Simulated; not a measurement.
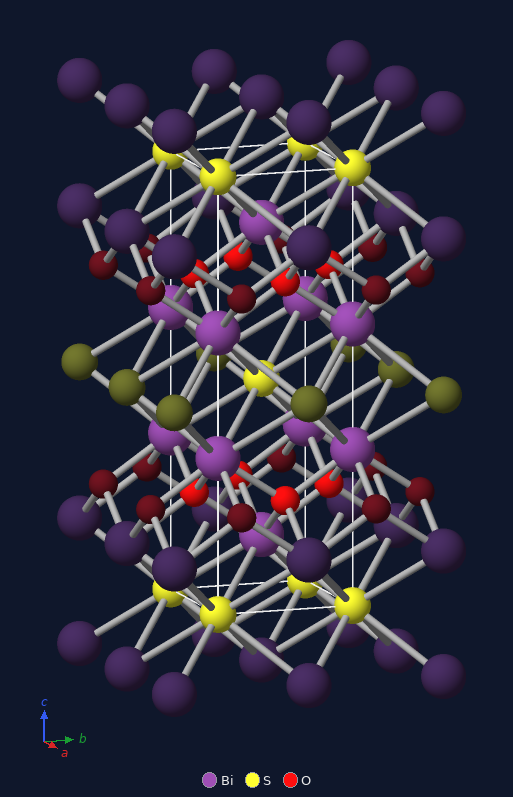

A ball-and-stick picture of a crystal structure, seen slightly off an axis. The box is the conventional unit cell; atoms on or close to its faces, edges and corners are drawn wherever they repeat. Bonded atoms from the next cells complete the picture, in fainter colours.

Bi$_{2}$SO$_{2}$, ThCr₂Si₂ type, space group I4/mmm (No. 139), a = 3.825 Å, b = 3.825 Å, c = 11.947 Å, α = 90.00°, β = 90.00°, γ = 90.00°. The initial geometry was a structure type filled with these elements by a generator (whether the compound takes this form wasn't checked). Earlier steps of the study may have refined or changed the cell and positions. It was the input of a calculation with the program.

This one geometry was computed with an electronic-structure code (DFT, plane waves, PAW) at five levels of theory: PBE with spin-orbit coupling, PBE0, HSE06, r2SCAN and PBE.

> Which level gives the highest pressure at this volume, and what does that say about its equilibrium volume?

Highest: PBE with spin-orbit coupling (5.1 GPa), which points to the largest equilibrium volume. Lowest, with the smallest volume: PBE0 (-0.3 GPa) and HSE06 (-0.3 GPa). Levels within 0.5 GPa of each other can't be told apart.

> How does the band gap change with the level of theory?

PBE with spin-orbit coupling: a gap of 0.63 eV, indirect; PBE: a gap of 0.86 eV, indirect; r2SCAN: a gap of 1.20 eV, indirect; HSE06: a gap of 1.54 eV, indirect; PBE0: a gap of 2.17 eV, indirect.

> Collect the results in a table.

| level | cutoff (eV) | k-mesh of the run's cell | gap (eV) | pressure (GPa) |
| --- | --- | --- | --- | --- |
| PBE with spin-orbit coupling | 420 | 10×10×10 | 0.63 | 5.1 |
| PBE0 | 420 | 6×6×6 | 2.17 | -0.3 |
| HSE06 | 420 | 6×6×6 | 1.54 | -0.3 |
| r2SCAN | 500 | 10×10×10 | 1.20 | 1.3 |
| PBE | 420 | 10×10×10 | 0.86 | 4.5 |

Gaps are taken on the k-mesh, the band path or extra points of each run.

Timing: 5 timed runs behind this (inputs of 5 atoms) took 6.7 to 80 s of wall time each (median 15 s), on 2 threads of AMD EPYC 7R13 (Zen 3), plus one NVIDIA H100 GPU for 3 of the runs. Of these: PBE band structure, 6.7 s on 2 threads; r2SCAN single point, 14 s on 2 threads; PBE0 single point, 77 s on one NVIDIA H100 GPU, with 2 threads; HSE06 single point, 80 s on one NVIDIA H100 GPU, with 2 threads. The times give a sense of scale, and aren't a controlled comparison. The hosts were shared, and the program was a development build.
